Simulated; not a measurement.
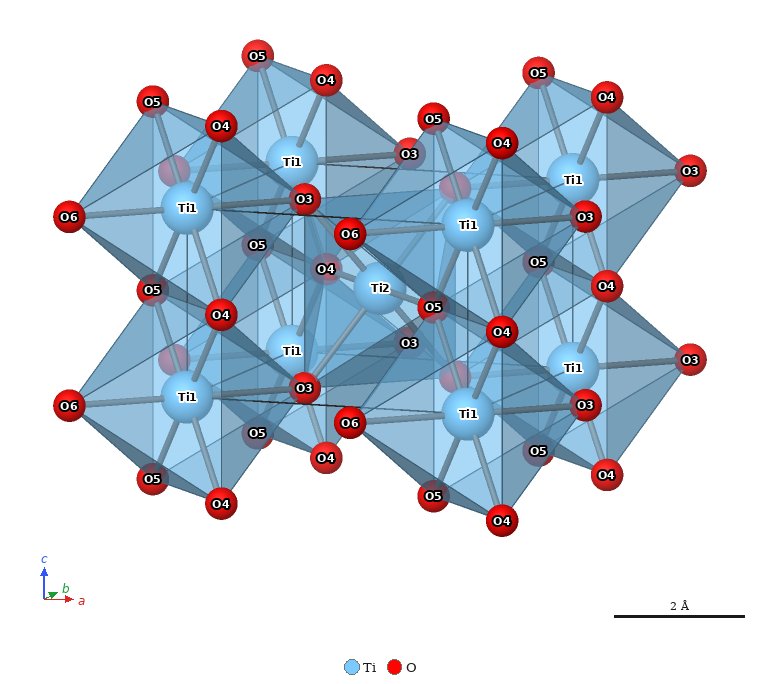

Fig. 1: The structure as given in the input (polyhedral view of the cell of the calculation, seen slightly off an axis; polyhedra are completed across the faces of the cell; atoms are numbered from 1 in the order of the input).

# TiO₂: one change and its effect

System: TiO₂ (P4₂/mnm, 6 atoms in the cell).
Method of run A: DFT, PBEsol, plane waves, PAW, no spin polarisation.

The structure was built on a prototype by a generator. The geometry comes from this level: PBE. Text and figures count atoms from 1; the logs count them from 0 in places.

**The input, run A**
```yaml
crystal:
  lattice:
    - [4.6433015421, 0.0, 0.0]
    - [0.0, 4.6433015421, 0.0]
    - [0.0, 0.0, 2.964076326]
  atoms:
    - { symbol: Ti, position: [0.0, 0.0, 0.0] }
    - { symbol: Ti, position: [0.5, 0.5, 0.5] }
    - { symbol: O, position: [0.3051320929, 0.3051320929, 0.0] }
    - { symbol: O, position: [0.1948679071, 0.8051320929, 0.5] }
    - { symbol: O, position: [0.8051320929, 0.1948679071, 0.5] }
    - { symbol: O, position: [0.6948679071, 0.6948679071, 0.0] }
kpoints:
  mp_grid: { grid: [6, 6, 8] }
hamiltonian:
  xc: pbesol
scf:
  occupations: { method: fermi_dirac, width: 0.02 }
relax:
  f_tol: 0.005
  cell: {}
```

Launched with:
```bash
dft run input.yaml --threads 4 --pin off --max-ram 7372MiB --backend cpu --events-out ev --progress --plain --runs-dir out
```

Hardware: 4 threads of Arm Neoverse V1, 24 GiB of memory available, shared host.

**Output, shortened to warnings, some set-up lines, iterations and results (run A)**
```
Basis set: ecut = 420 eV, 1241 PW (Γ), exchange–correlation on 64×64×40 points (8 copies of the dense FFT grid, shifted against one another)
Symmetry: 16 space group operations
k-points: 50 of 288
Initial density: superposition of atomic densities (neutral atoms: chi_scale 0, normalization atom), corrected by the library's trained network
[...]
SCF iter   1: F=—  HF=-7199.609786 eV  |F-HF|=—  |Δ(HF+E_count)|=         —  Δρ=1.96e-2  dr2=2.11e-1  ethr=1.77e-3  ⟨swp⟩=5.8  Hψ=6143  notcnv=0
SCF iter   2: F=—  HF=-7199.576049 eV  |F-HF|=—  |Δ(HF+E_count)|=   3.37e-2  Δρ=9.69e-3  dr2=5.52e-2  ethr=4.40e-4  ⟨swp⟩=2.1  Hψ=2681  notcnv=0  defer=76
SCF iter   3: F=—  HF=-7199.566517 eV  |F-HF|=—  |Δ(HF+E_count)|=   9.53e-3  Δρ=2.66e-3  dr2=3.67e-3  ethr=1.15e-4  ⟨swp⟩=2.0  Hψ=2241  notcnv=0  defer=76
SCF iter   4: F=—  HF=-7199.565839 eV  |F-HF|=—  |Δ(HF+E_count)|=   6.79e-4  Δρ=6.61e-4  dr2=2.03e-4  ethr=7.64e-6  ⟨swp⟩=2.0  Hψ=2745  notcnv=0  defer=76
SCF iter   5: F=—  HF=-7199.565888 eV  |F-HF|=—  |Δ(HF+E_count)|=   4.98e-5  Δρ=1.25e-4  dr2=1.16e-5  ethr=4.22e-7  ⟨swp⟩=2.8  Hψ=2254  notcnv=0  defer=76
[... 48 lines ...]
SCF iter   4: F=—  HF=-7199.607247 eV  |F-HF|=—  |Δ(HF+E_count)|=   2.43e-9  Δρ=2.17e-6  dr2=2.12e-9  ethr=6.45e-11  ⟨swp⟩=2.1  Hψ=1988  notcnv=0
SCF iter   5: F=—  HF=-7199.607247 eV  |F-HF|=—  |Δ(HF+E_count)|=  7.68e-10  Δρ=7.21e-7  dr2=3.08e-10  ethr=4.41e-12  ⟨swp⟩=2.0  Hψ=2204  notcnv=0
SCF iter   6: F=-7199.607247 eV  HF=-7199.607247 eV  |F-HF|=6.37e-12  |Δ(HF+E_count)|=  1.37e-10  Δρ=1.95e-7  dr2=1.59e-11  ethr=1.00e-12  ⟨swp⟩=2.6  Hψ=5336  notcnv=0
SCF 8 converged in 6 iterations: F = -7199.607247 eV  dr2 = 1.59e-11
relax step   8: F+E_penalty+E_count = -7199.60724687 eV  Δ(F+E_penalty+E_count) = +4.928e-4 eV  max|allowed force component| = 1.364e-4 eV/Å  Δτ_max = 0.0000 Å  P = -0.005 …
basis re-selected at this cell: Δ(F+E_penalty+E_count) = +4.928e-4 eV, ΔP = -0.005 GPa vs the last step (what re-selecting the basis moved, of the pressure what is left beyond the Pulay correction that the steps carried, after the strain that the cell walked since its last selection, with what the …
SCF converged after 6 iterations
Free energy (F): -7199.607247 eV
Harris-Foulkes:  -7199.607247 eV  (|F-HF|=6.37e-12)
Internal energy: -7199.607247 eV  (E = F + TS)
E sigma→0 (E₀):  -7199.607247 eV
Fermi energy:    10.044448 eV
--- Per-component energies (eV) ---
  E_band       = -389.004110
  E_kinetic    = 1244.334049
  E_local      = -3071.369249  (includes V_loc(G=0)·N_el)
  E_nonlocal   = 200.169580
  E_hartree    = 1166.321611
  E_xc         = -487.099915
  E_vxc        = -620.062013  (∫ρ·V_xc dr)
  E_paw        = -2648.709241  (= ΣΔE_a)
  E_vpaw       = -474.729651  (= ΣTr[D̂ρ^β])
  E_aug_tail   = 0.010014  (compensation charges beyond the density's cutoff)
  E_ewald      = -3603.684017
  E_core_change = 0.419920  (= ΣΔE_core)
  E_smearing   = -0.000000  (= −TS)
  E_closure    = 0.000000  (closes the sum)
  Σ components = -7199.607247   (vs F -7199.607247, Δ=0.00e0)
--- Forces (eV/Å), atoms counted from 1 ---
  atom   1  Ti     0.00000000    -0.00000000     0.00000000
  atom   2  Ti    -0.00000000    -0.00000000     0.00000000
  atom   3  O     -0.00013640    -0.00013640    -0.00000000
  atom   4  O      0.00013640    -0.00013640     0.00000000
  atom   5  O     -0.00013640     0.00013640    -0.00000000
  atom   6  O      0.00013640     0.00013640     0.00000000
  max |Σ_I F_I| component: 6.51e-18 eV/Å
--- Stress (GPa, compression-positive) ---
       -0.005858      -0.000000       0.000000
       -0.000000      -0.005858       0.000000
        0.000000       0.000000      -0.002529
  P = ⅓ Tr σ = -0.0047 GPa (-0.047 kbar)
--- Relaxed structure (6 steps of the walk, 6 accepted, 2 SCFs on fresh bases) ---
  F+E_penalty+E_count = -7199.60724687 eV   max|allowed force component| = 1.364e-4 eV/Å   (the final SCF, on the basis selected at the relaxed cell)
  cell:  # Å, volume = 61.9535 Å³
    - [4.591275859306526, 7.269474460966693e-34, -3.2153447152427223e-34]
    - [1.1742997206176966e-33, 4.591275859306526, 1.6076722365599416e-34]
    - [-1.6063291139950281e-34, 1.026266154189856e-34, 2.9389972097906982]
  atoms:
[...]
```

Run B used a changed input.

**The two runs side by side**

```csv
quantity,run A,run B
outcome,converged,converged
free energy per atom (eV),−1199.9345,−1215.4297
pressure (GPa),0.00,0.02
volume per atom (Å³),10.33,10.40
largest force (eV/Å),0.000,0.004
SCF iterations,42,33
irreducible k-points,50,50
wall time (shared host),9.8 s,18 s
```

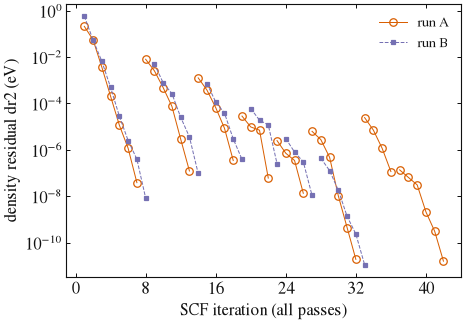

Fig. 2: Convergence of the two runs: density residual dr2 against the SCF iteration. A break in a curve parts two SCF passes. Run A takes 42 iterations in all, and run B takes 33.

What was changed in the input?

The change (lines with − go, lines with + come):
```diff
-  xc: pbesol
+  xc: r2scan
```

The total energies belong to different methods, so their difference says nothing on which is more stable or more accurate. The volume per atom goes from 10.33 to 10.40 Å³. The functional changes from PBEsol to r2SCAN. The SCF takes 33 iterations over all geometry steps against 42. The default cutoff goes from 420 to 500 eV with the change. On the same kind of shared host run B took about 1.8 times as long.

**Output, shortened to warnings, some set-up lines, iterations and results (run B)**
```
Basis set: ecut = 500 eV, 1623 PW (Γ), exchange–correlation on 144×144×96 points (64 copies of the dense FFT grid, shifted against one another)
Symmetry: 16 space group operations
k-points: 50 of 288
Initial density: superposition of atomic densities (neutral atoms: chi_scale 0, normalization atom), corrected by the library's trained network
[...]
SCF iter   1: F=—  HF=-7292.547653 eV  |F-HF|=—  |Δ(HF+E_count)|=         —  Δρ=2.77e-2  dr2=5.79e-1  dr2_τ=3.71e-1  ethr=1.77e-3  ⟨swp⟩=5.9  Hψ=6164  notcnv=0
SCF iter   2: F=—  HF=-7292.560470 eV  |F-HF|=—  |Δ(HF+E_count)|=   1.28e-2  Δρ=1.29e-2  dr2=5.44e-2  dr2_τ=3.10e-2  ethr=1.21e-3  ⟨swp⟩=3.0  Hψ=3286  notcnv=0  defer=78
SCF iter   3: F=—  HF=-7292.553383 eV  |F-HF|=—  |Δ(HF+E_count)|=   7.09e-3  Δρ=4.07e-3  dr2=6.59e-3  dr2_τ=5.50e-4  ethr=1.13e-4  ⟨swp⟩=2.0  Hψ=2440  notcnv=0  defer=28
SCF iter   4: F=—  HF=-7292.553063 eV  |F-HF|=—  |Δ(HF+E_count)|=   3.20e-4  Δρ=1.21e-3  dr2=4.89e-4  dr2_τ=1.16e-4  ethr=1.37e-5  ⟨swp⟩=2.0  Hψ=2235  notcnv=0  defer=28
SCF iter   5: F=—  HF=-7292.553133 eV  |F-HF|=—  |Δ(HF+E_count)|=   7.01e-5  Δρ=1.94e-4  dr2=2.83e-5  dr2_τ=1.69e-6  ethr=1.02e-6  ⟨swp⟩=2.1  Hψ=2274  notcnv=0  defer=28
[... 35 lines ...]
SCF iter   4: F=—  HF=-7292.577924 eV  |F-HF|=—  |Δ(HF+E_count)|=   1.50e-9  Δρ=1.53e-6  dr2=1.36e-9  dr2_τ=2.06e-10  ethr=3.77e-11  ⟨swp⟩=2.2  Hψ=2165  notcnv=0
SCF iter   5: F=—  HF=-7292.577924 eV  |F-HF|=—  |Δ(HF+E_count)|=  2.97e-10  Δρ=5.42e-7  dr2=2.34e-10  dr2_τ=7.22e-12  ethr=2.83e-12  ⟨swp⟩=2.6  Hψ=2417  notcnv=0
SCF iter   6: F=-7292.577924 eV  HF=-7292.577924 eV  |F-HF|=3.64e-12  |Δ(HF+E_count)|=  8.19e-11  Δρ=1.15e-7  dr2=1.12e-11  dr2_τ=7.17e-13  ethr=1.00e-12  ⟨swp⟩=4.4  Hψ=4933  …
SCF 6 converged in 6 iterations: F = -7292.577924 eV  dr2 = 1.12e-11
relax step   6: F+E_penalty+E_count = -7292.57792430 eV  Δ(F+E_penalty+E_count) = +1.053e-3 eV  max|allowed force component| = 3.139e-3 eV/Å  Δτ_max = 0.0000 Å  P = +0.018 …
basis re-selected at this cell: Δ(F+E_penalty+E_count) = +1.053e-3 eV, ΔP = +0.012 GPa vs the last step (what re-selecting the basis moved, of the pressure what is left beyond the Pulay correction that the steps carried, after the strain that the cell walked since its last selection, with what the …
SCF converged after 6 iterations
Free energy (F): -7292.577924 eV
Harris-Foulkes:  -7292.577924 eV  (|F-HF|=3.64e-12)
Internal energy: -7292.577924 eV  (E = F + TS)
E sigma→0 (E₀):  -7292.577924 eV
Fermi energy:    9.912371 eV
--- Per-component energies (eV) ---
  E_band       = -440.814396
  E_kinetic    = 1251.145139
  E_local      = -3079.136638  (includes V_loc(G=0)·N_el)
  E_nonlocal   = 191.765574
  E_hartree    = 1170.446288
  E_xc         = -482.938944
  E_vxc        = -693.271495  (∫ρ·V_xc dr)
  E_paw        = -2747.308386  (= ΣΔE_a)
  E_vpaw       = -497.809214  (= ΣTr[D̂ρ^β])
  E_aug_tail   = 0.004759  (compensation charges beyond the density's cutoff)
  E_vtau       = 45.594816  (kinetic-family band-sum trace: ∫τ·v_τ [+ j·A + Jᵃ·Aᵃ] dr)
  E_ewald      = -3595.921040
  E_core_change = -0.634678  (= ΣΔE_core)
  E_smearing   = -0.000000  (= −TS)
  E_closure    = -0.000000  (closes the sum)
  Σ components = -7292.577924   (vs F -7292.577924, Δ=0.00e0)
--- Forces (eV/Å), atoms counted from 1 ---
  atom   1  Ti     0.00000000     0.00000000     0.00000000
  atom   2  Ti    -0.00000000     0.00000000     0.00000000
  atom   3  O     -0.00313859    -0.00313859    -0.00000000
  atom   4  O      0.00313859    -0.00313859    -0.00000000
  atom   5  O     -0.00313859     0.00313859     0.00000000
  atom   6  O      0.00313859     0.00313859     0.00000000
  max |Σ_I F_I| component: 1.73e-18 eV/Å
--- Stress (GPa, compression-positive) ---
        0.007570      -0.000000       0.000000
       -0.000000       0.007570       0.000000
        0.000000       0.000000       0.038047
  P = ⅓ Tr σ = 0.0177 GPa (0.177 kbar)
--- Relaxed structure (5 steps of the walk, 5 accepted, 1 SCFs on fresh bases) ---
  F+E_penalty+E_count = -7292.57792430 eV   max|allowed force component| = 3.139e-3 eV/Å   (the final SCF, on the basis selected at the relaxed cell)
  cell:  # Å, volume = 62.4104 Å³
    - [4.596853482781233, 1.4678746507721208e-34, 1.1882767202594507e-34]
[...]
```
